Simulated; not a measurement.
**Band-structure calculation, with input and output: SiO$_{2}$**

The run: band-structure calculation of SiO$_{2}$ (I4/mmm, 3 atoms in the cell). Method and program: DFT, PBE, plane waves, PAW, no spin polarisation.

The structure was built on a prototype by a generator. The geometry comes from this level: r2SCAN (a point of a series of strains). It belongs to a series of runs on one base structure; here: uniaxial_z strain +4.0%.

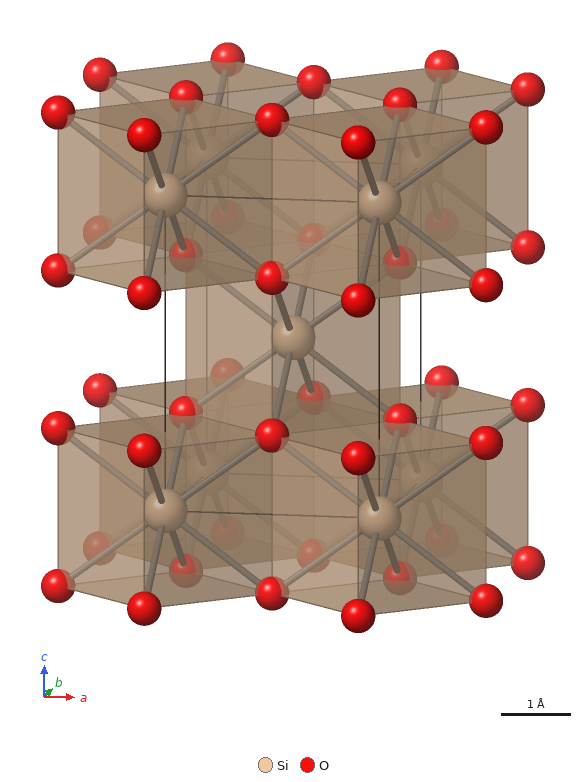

The structure (polyhedral view of the cell 2 times as large as that of the calculation, set on its symmetry axes, seen slightly off an axis; polyhedra are completed across the faces of the cell).

### Key numbers

| quantity | value |
| --- | --- |
| outcome | converged |
| space group (tolerance 0.01 Å) | I4/mmm (139) |
| electrons treated | 16 |
| free energy | −1770.1892 eV |
| Fermi energy | 12.231 eV |
| gap on the k-point mesh | 1.44 eV |
| pressure | −0.83 GPa |
| largest force (length of the vector) | under 0.001 eV/Å |
| hardware | 4 threads of an Arm (aarch64) CPU, shared host |
| wall time | 0.57 s (CPU time 1.8 s) |
| peak memory | 0.3 GiB |

### The input
```yaml
crystal:
  lattice:
    - [0.0, 2.2641691115, 2.3556415436]
    - [2.2641691115, 0.0, 2.3556415436]
    - [2.2641691115, 2.2641691115, 0.0]
  atoms:
    - { symbol: Si, position: [0.0, 0.0, 0.0] }
    - { symbol: O, position: [0.25, 0.25, 0.25] }
    - { symbol: O, position: [0.75, 0.75, 0.75] }
kpoints:
  mp_grid: { grid: [10, 10, 10] }
  band_path:
    path:
      - [0.0, 0.0, 0.0]
      - [0.5, 0.0, 0.5]
      - [0.625, 0.25, 0.625]
      - [0.375, 0.375, 0.75]
      - [0.5, 0.5, 0.5]
      - [0.5, 0.25, 0.75]
    npoints: 1
hamiltonian:
  xc: pbe
scf:
  occupations: { method: fermi_dirac, width: 0.02 }
  n_extra_bands: 4
output:
  forces: true
  stress: true
  eigenvalues: true
```

### The program's output
```
scf.n_extra_bands = 4 over 8 filled bands (N_el = 16.0): the run solves 12 bands
Engine: dft, aarch64-unknown-linux-gnu
Pseudopotentials: kind: paw
Pseudopotential: Si, paw, valence charge 4, recommended cutoff 420 eV (normal), Si.paw
Pseudopotential: O, paw, valence charge 6, recommended cutoff 420 eV (normal), O.paw
Functional definition: PBE
  parameter kappa = 0.804
  parameter beta = 0.06672455060314922
  exchange = pbe_x(kappa = kappa, mu = beta*pi^2/3)
  correlation = pbe_c(beta = beta)
Crystal: 3 atoms, lattice volume = 24.152 Å³
Basis set: ecut = 420 eV, 491 PW (Γ), exchange–correlation on 48×48×48 points (8 copies of the dense FFT grid, shifted against one another)
Bands: 12, of which v1, the nominal top of the filled ones, is band 8 counted from 1 (7 counted from 0)
Symmetry: 16 space group operations
Space group: I4/mmm (ITA 139), of the structure as read, at distance tolerance 2.9e-5 Å
k-points: 102 of 1000
Non-local potential: Si, projectors of the file, l = 0: 2, l = 1: 2, l = 2: 2
Non-local potential: O, projectors of the file, l = 0: 2, l = 1: 2, l = 2: 1
PAW form: soft (Blöchl's): semilocal exchange-correlation on the pseudo side does not see the compensation charge
PAW one-centre angular grid: Si, 110 points (default); XC on 64 Gauss nodes
PAW one-centre angular grid: O, 110 points (default); XC on 64 Gauss nodes
Initial density: superposition of atomic densities (neutral atoms: chi_scale 0, normalization atom), corrected by the library's trained network
Initial wavefunctions: pseudopotential atomic-orbital guess
Functional: x = pbe(κ = 0.804, μ = 0.2195149727645171), c = pbe(β = 0.06672455060314922)
SCF iter   1: F=—  HF=-1770.191778 eV  |F-HF|=—  |Δ(HF+E_count)|=         —  Δρ=7.43e-3  dr2=1.07e-2  ethr=1.77e-3  ⟨swp⟩=6.1  Hψ=8273  notcnv=0
preconditioner: auto → none  [insulator: Δε(μ)=1.533 eV  Ē_g=16.352 eV  σ=0.020 eV  W_gap=1.00  n_scr=8 (ndim 8)  ℏωp=30.2 eV  f_vac=0.006  D(μ)=0.00/eV (n_scr^D=0)  ε∞_Penn≈4.4]
SCF iter   2: F=—  HF=-1770.189154 eV  |F-HF|=—  |Δ(HF+E_count)|=   2.62e-3  Δρ=2.11e-3  dr2=7.41e-4  ethr=6.68e-5  ⟨swp⟩=2.1  Hψ=2502  notcnv=0
SCF iter   3: F=—  HF=-1770.189143 eV  |F-HF|=—  |Δ(HF+E_count)|=   1.11e-5  Δρ=4.44e-4  dr2=1.18e-5  ethr=4.63e-6  ⟨swp⟩=2.4  Hψ=2256  notcnv=0
SCF iter   4: F=—  HF=-1770.189215 eV  |F-HF|=—  |Δ(HF+E_count)|=   7.24e-5  Δρ=4.48e-5  dr2=1.43e-7  ethr=7.37e-8  ⟨swp⟩=2.2  Hψ=2009  notcnv=0
iter 5 did not close the SCF: its close was put off for the readings that it lacked (scf_convergence_deferred on its scf_iter line)
SCF iter   5: F=-1770.189216 eV  HF=-1770.189216 eV  |F-HF|=3.92e-9  |Δ(HF+E_count)|=   2.71e-7  Δρ=7.81e-6  dr2=7.69e-9  ethr=8.95e-10  ⟨swp⟩=2.0  Hψ=2039  notcnv=0
SCF iter   6: F=-1770.189216 eV  HF=-1770.189216 eV  |F-HF|=2.27e-12  |Δ(HF+E_count)|=  3.26e-10  Δρ=1.06e-6  dr2=1.43e-10  ethr=4.81e-11  ⟨swp⟩=1.8  Hψ=3972  notcnv=0
SCF 1 converged in 6 iterations: F = -1770.189216 eV  dr2 = 1.43e-10
  greatest PAW one-centre occupation: 0.872 electrons in one spin orbital (limit 2), on the O atom at site 2 (counted from 0), in its partial waves of l = 0
```

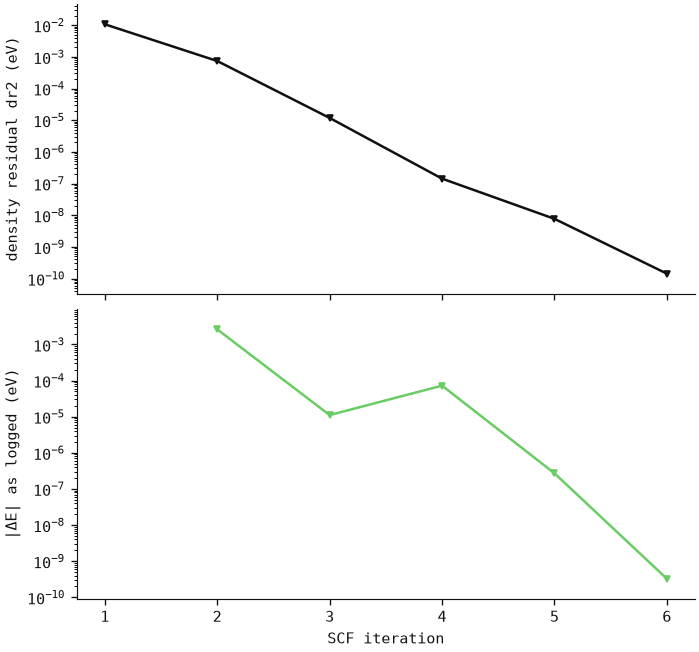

Convergence of the self-consistent field: density residual dr2 and size of the energy change against the SCF iteration. The residual falls at every step.

```
NSCF: frozen V_eff on 6 k-points
SCF converged after 6 iterations
Free energy (F): -1770.189216 eV
Harris-Foulkes:  -1770.189216 eV  (|F-HF|=2.27e-12)
Internal energy: -1770.189216 eV  (E = F + TS)
E sigma→0 (E₀):  -1770.189216 eV
Fermi energy:    12.231031 eV
--- Per-component energies (eV) ---
  E_band       = 46.271778
  E_kinetic    = 402.092535
  E_local      = -596.704026  (includes V_loc(G=0)·N_el)
  E_nonlocal   = 116.579715
  E_hartree    = 218.495202
  E_xc         = -204.728281
  E_vxc        = -238.285530  (∫ρ·V_xc dr)
  E_paw        = -829.068721  (= ΣΔE_a)
  E_vpaw       = -74.406595  (= ΣTr[D̂ρ^β])
  E_aug_tail   = 0.004977  (compensation charges beyond the density's cutoff)
  E_ewald      = -876.860616
  E_smearing   = -0.000000  (= −TS)
  E_closure    = 0.000000  (closes the sum)
  Σ components = -1770.189216   (vs F -1770.189216, Δ=0.00e0)
--- Forces (eV/Å), atoms counted from 1 ---
  atom   1  Si    -0.00000000     0.00000000     0.00000000
  atom   2  O      0.00000000    -0.00000000     0.00000000
  atom   3  O     -0.00000000    -0.00000000     0.00000000
  max |Σ_I F_I| component: 1.39e-17 eV/Å
--- Stress (GPa, compression-positive) ---
       12.271376       0.000000       0.000000
        0.000000      12.271376      -0.000000
        0.000000      -0.000000     -27.034369
  P = ⅓ Tr σ = -0.8305 GPa (-8.305 kbar)
--- Band table (eV; the first three rows and the last of 102) ---
  k-point 0: bands = ["-11.1781", "-4.7053", "5.7058", "5.7058", "5.9176", "8.5314", "9.4452", "9.4452", "12.9446", "17.1032", "17.1032", "17.4092"]
  k-point 1: bands = ["-11.0402", "-4.8782", "5.6213", "5.7262", "5.8698", "8.2060", "9.0367", "9.2625", "13.6834", "17.2165", "17.3485", "17.6380"]
  k-point 2: bands = ["-10.6341", "-5.3791", "5.2904", "5.8024", "5.8371", "7.4576", "8.4238", "8.7775", "15.0022", "17.7094", "18.0639", "18.3797"]
  k-point 101: bands = ["-8.7865", "-6.2501", "0.0712", "3.6418", "3.6418", "10.5304", "10.5304", "10.9791", "13.7963", "19.5035", "22.0791", "23.3968"]
```

### File bands.tsv
```
# k_distance	band_0	band_1	band_2	band_3	band_4	band_5	band_6	band_7	band_8	band_9	band_10	band_11
# fermi_ev = 12.231031
# lock_threshold_ev = 1e-6
# [0, 0, 0] at k_distance = 0.000000
# [0.5, 0, 0.5] at k_distance = 1.387526
# [0.625, 0.25, 0.625] at k_distance = 1.868660
# [0.375, 0.375, 0.75] at k_distance = 2.712933
# [0.5, 0.5, 0.5] at k_distance = 3.540765
# [0.5, 0.25, 0.75] at k_distance = 4.503033
# levels_relative_to = fermi_ev
# free_energy_ev = -1770.189216
# largest_residual_norms_ev = 3.084e-4 4.146e-4 1.063e-3 1.086e-3 1.062e-3 1.064e-3 1.219e-3 7.838e-4 6.992e-4 1.102e-3 1.601e-3 8.350e-4
0.000000	-23.409132	-16.936367	-6.525191	-6.525191	-6.313404	-3.699670	-2.785872	-2.785872	0.713527	4.872158	4.872158	5.178156
1.387526	-20.652777	-18.819733	-11.877258	-8.908090	-8.757014	-2.311579	-1.525655	-0.729352	0.878604	6.670906	10.036942	11.424330
1.868660	-20.194632	-19.625462	-11.378620	-8.555128	-8.230098	-3.418794	-2.589297	-0.986753	2.768006	8.257138	8.698251	10.278569
2.712933	-20.521925	-19.361291	-11.590702	-8.291244	-7.964650	-3.114851	-2.609277	-1.554275	3.398892	8.751400	8.835511	10.098295
3.540765	-20.471218	-20.277736	-7.980420	-6.214044	-5.773661	-5.761502	-5.263975	-5.081928	4.712202	8.413886	8.733993	9.197466
4.503033	-20.089559	-19.734371	-11.457658	-9.742570	-5.639220	-5.377328	-1.873654	-1.165098	3.777870	7.556684	9.009205	9.685825
```

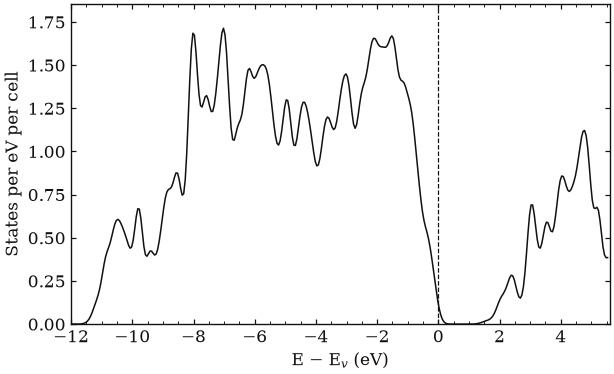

Density of states (the curve is built from the levels of the k mesh with Gaussians 0.3 eV wide, which also blur the band edges), with energies from the valence-band top. There is a gap of 1.44 eV on the k-point mesh. Small ripples come from the finite k-point mesh.
